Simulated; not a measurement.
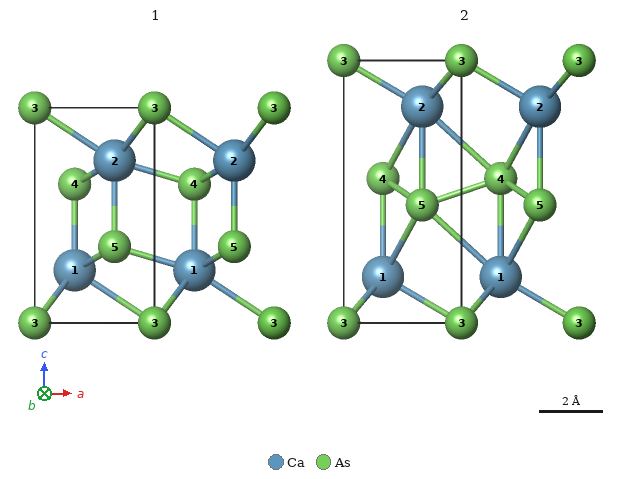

Two geometries of crystalline Ca₂As₃ (built on the A-type sesquioxide_164 type) (coarse preliminary run), drawn at one scale. One is the start of a relaxation, the other its converged end. The picture is a ball-and-stick view of the cell of the calculation, repeated 2 × 1 × 1 with one cell outlined, seen along the b axis.

These are results of an electronic-structure code, DFT PBE, scalar-relativistic, plane waves, PAW, not measurements. (plane-wave cutoff 420 eV; k-point mesh 6 × 6 × 4; occupations gaussian; smearing width 0.1 eV; no spin polarisation; cell and atoms relaxed; force threshold 0.04 eV/Å; at most 70 steps)

Which geometry has the lower energy?

Structure 2 is the relaxed one. Case: A-type sesquioxide type (P-3m1, No. 164). The energy falls by 2.808 eV per cell of the calculation in 10 accepted moves (13 points after the start). Largest force component: 2 eV/Å at the start, 0.03 eV/Å at the end. The pressure goes from 9.14 to −0.20 GPa. The line search rejected the trial step at point 8 of the run, counted from 0. The SCF was repeated twice at an unchanged geometry on a basis and grid sized afresh for the cell, which shifted the energy by 29.1 meV per cell of the calculation at most. The largest moves relative to the cell, 0.79 Å, are those of As4 and As5. As4 goes along −c. By element the largest moves are As 0.79 Å, Ca 0.58 Å. The volume changes by +18.0 %, with a = b 4.418 → 4.344 Å (−1.7 %), c 6.874 → 8.387 Å (+22.0 %). Near-neighbour distances that change, for instance: Ca1–As5 2.660 → 3.401 Å, As4–As5 3.237 → 2.647 Å, Ca1–As4 2.749 → 3.143 Å, Ca1–As3 3.057 → 2.909 Å. Among the angles between lasting bonds that change: Ca2–As4–Ca2 112.3° → 79.4°, Ca1–As4–Ca2 106.5° → 132.5°, Ca1–As3–Ca2 87.4° → 83.4°. The space group stays P-3m1 (No. 164). Cost: 48 s on 1 thread of Intel(R) Xeon(R) 6975P-C (Granite Rapids), on a shared host, peak memory 0.48 GiB.
